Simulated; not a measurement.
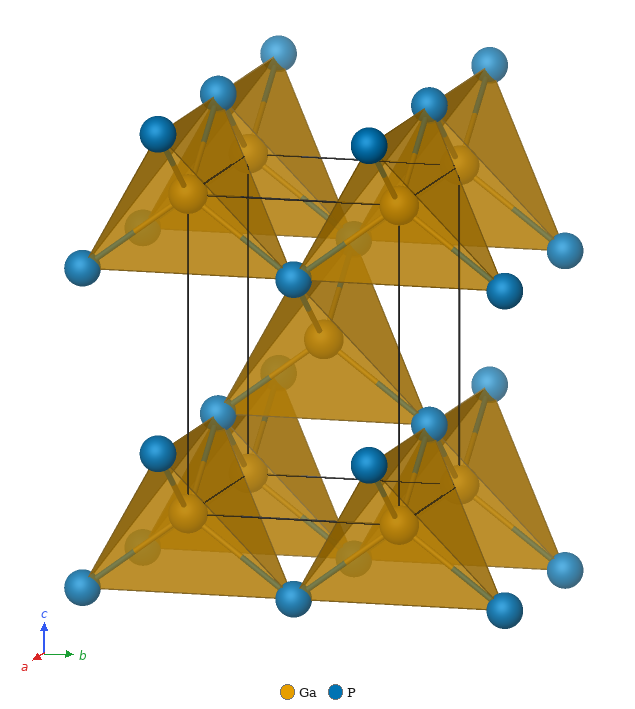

Polyhedral model, viewed slightly off an axis. One conventional unit cell is outlined, and atoms on its boundary appear in each equivalent place. Some atoms of the next cells are drawn as well.

GaP, space group I-4m2 (No. 119), a = 3.854 Å, b = 3.854 Å, c = 5.714 Å, α = 90.00°, β = 90.00°, γ = 90.00°. Origin of the cell: a structure type filled with these elements by a generator (whether the compound takes this form wasn't checked). The cell was then strained or its atoms displaced on purpose. An electronic-structure calculation with the program was run on it.

This one geometry was computed with an electronic-structure code (DFT, plane waves, PAW) at three levels of theory: PBE, r2SCAN and HSE06. It was relaxed with r2SCAN and then strained.

Which level gives the highest pressure at this volume, and what does that say about its equilibrium volume?

Highest: PBE (-1.3 GPa), which points to the largest equilibrium volume. Lowest, with the smallest volume: r2SCAN (-3.7 GPa). Levels within 0.5 GPa of each other can't be told apart.

How does the band gap change with the level of theory?

PBE: a gap of 1.33 eV, direct; r2SCAN: a gap of 1.72 eV, indirect; HSE06: a gap of 2.18 eV, indirect.

Collect the results in a table.

| level | cutoff (eV) | k-mesh of the run's cell | gap (eV) | pressure (GPa) |
| --- | --- | --- | --- | --- |
| PBE | 420 | 8×8×8 | 1.33 | -1.3 |
| r2SCAN | 500 | 8×8×8 | 1.72 | -3.7 |
| HSE06 | 420 | 6×6×6 | 2.18 | -3.2 |

Gaps are taken on the k-mesh, the band path or extra points of each run.

Wall-clock times with 2 atoms in the input: PBE single point, 1.7 s; r2SCAN single point, 3.4 s; HSE06 single point, 42 s. They ran on 4 threads (processor not recorded). Launch command: `dft run input.yaml --threads 4 --pin off --max-ram 3686MiB --backend cpu --events-out ev --progress --plain --runs-dir out`. The times give a sense of scale, and aren't a controlled comparison. The program was a development build.
